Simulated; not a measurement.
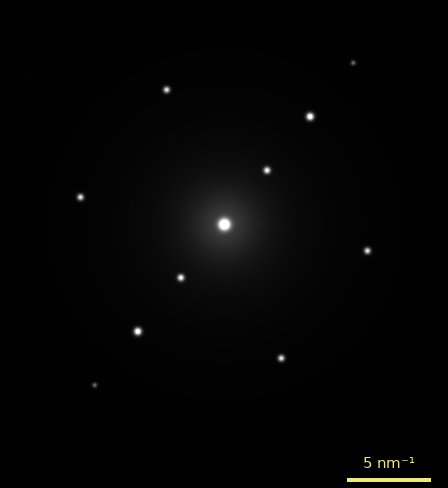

Simulated selected-area electron diffraction pattern (100 kV, kinematic approximation, thin crystal, B = 0.8 Å² for all atoms).

Phase: Co, space group P6/mmm (No. 191), a = 3.94 Å, c = 2.41 Å (hexagonal axes). Structure: coordinates from a relaxation with DFT, r2SCAN, plane waves (500 eV) with PAW, scalar-relativistic; the starting structure was generated, so it need not be a known form of this composition.

Question: Which low-index zone axis gives this pattern?

Answer: The spots form a rectangular net whose two shortest vectors correspond to d = 2.41 Å and 1.29 Å, 90.0° apart. They index as 0 0 1 and 1 -3 0 (itself too weak to see), so the zone axis is [310] (or an equivalent direction of <310>).

Question: Which reflections of this zone are missing, and why?

Answer: Reflections such as 1 -3 0, 1 -3 -2, 1 -3 2 are allowed by the space group alone, but for these atoms absent or too weak to see.

Question: List the strongest reflections.

Answer: Strongest reflections with d > 0.80 Å, one of each family (|F|² from tabulated Gaussian fits of the electron scattering factors, times a small damping for the curvature of the Ewald sphere):

```csv
hkl,d (Å),I (strongest = 100)
0 0 2,1.205,100
0 0 1,2.410,52
1 -3 1,1.137,38
0 0 3,0.803,3
```

Timing: the r2SCAN relaxation behind this (3 atoms in its input) took 4.8 min on one thread of Intel Xeon Platinum 8259CL (Skylake/Cascade Lake). Command: `dft run input.yaml --threads 1 --pin off --max-ram 3584MiB --backend cpu --events-out ev --progress --plain --runs-dir out`. The host was shared, and the program was a development build.
